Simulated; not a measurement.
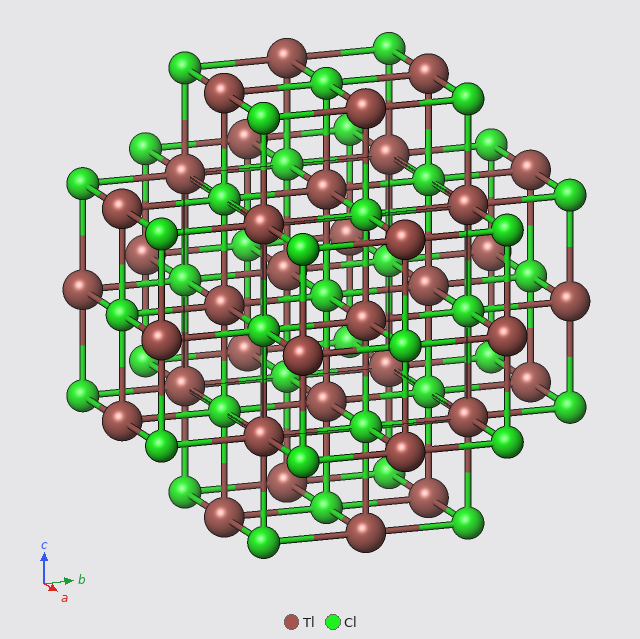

Ball-and-stick representation of a periodic structure, projected slightly off an axis. The parallelepiped is the conventional unit cell. Periodic images bonded to atoms of the box are shown as well.

TlCl, rock salt (NaCl type), space group Fm-3m (No. 225), a = 6.433 Å, b = 6.433 Å, c = 6.433 Å, α = 90.00°, β = 90.00°, γ = 90.00°. The model was built from a structure type filled with these elements by a generator (whether the compound takes this form wasn't checked). Earlier steps of the study, as a rule a relaxation of our own, may have changed the cell and positions, so they can lie some per cent off the listed ones. The program was used for an electronic-structure calculation on it.

This one geometry was computed with an electronic-structure code (DFT, plane waves, PAW) at six levels of theory: PBE0, HSE06, LDA, r2SCANh, LC-wPBE and PBE with spin-orbit coupling. It was relaxed beforehand with r2SCAN.

> Which level gives the highest pressure at this volume, and what does that say about its equilibrium volume?

Highest: PBE0 (0.7 GPa), HSE06 (0.8 GPa), LC-wPBE (0.6 GPa) and PBE with spin-orbit coupling (0.8 GPa), which points to the largest equilibrium volume. Lowest, with the smallest volume: LDA (-2.5 GPa). Levels within 0.5 GPa of each other can't be told apart.

> How does the band gap change with the level of theory?

LDA: a gap of 2.16 eV, direct; PBE with spin-orbit coupling: a gap of 2.18 eV, direct; HSE06: a gap of 3.16 eV, direct; r2SCANh: a gap of 3.23 eV, direct; PBE0: a gap of 3.82 eV, direct; LC-wPBE: a gap of 7.59 eV, direct.

> Collect the results in a table.

| level | cutoff (eV) | k-mesh of the run's cell | gap (eV) | pressure (GPa) |
| --- | --- | --- | --- | --- |
| PBE0 | 420 | 6×6×6 | 3.82 | 0.7 |
| HSE06 | 420 | 6×6×6 | 3.16 | 0.8 |
| LDA | 420 | 8×8×8 | 2.16 | -2.5 |
| r2SCANh | 500 | 6×6×6 | 3.23 | 0.1 |
| LC-wPBE | 420 | 6×6×6 | 7.59 | 0.6 |
| PBE with spin-orbit coupling | 420 | 8×8×8 | 2.18 | 0.8 |

Gaps are taken on the k-mesh, the band path or extra points of each run.

Cost: 6 timed runs behind this (inputs of 2 atoms) took 1.8 s to 2.4 min of wall time each (median 85 s), on 2 threads of Intel Xeon Platinum 8259CL (Skylake/Cascade Lake). Of these: LDA single point, 1.8 s; LC-wPBE single point, 70 s; PBE0 single point, 99 s; HSE06 single point, 99 s; r2SCANh single point, 2.4 min. Launch command: `dft run input.yaml --threads 2 --pin off --max-ram 2211MiB --backend cpu --events-out ev --progress --plain --runs-dir out`. The times give a sense of scale, and aren't a controlled comparison. The hosts were shared with other jobs. The program was a development build.
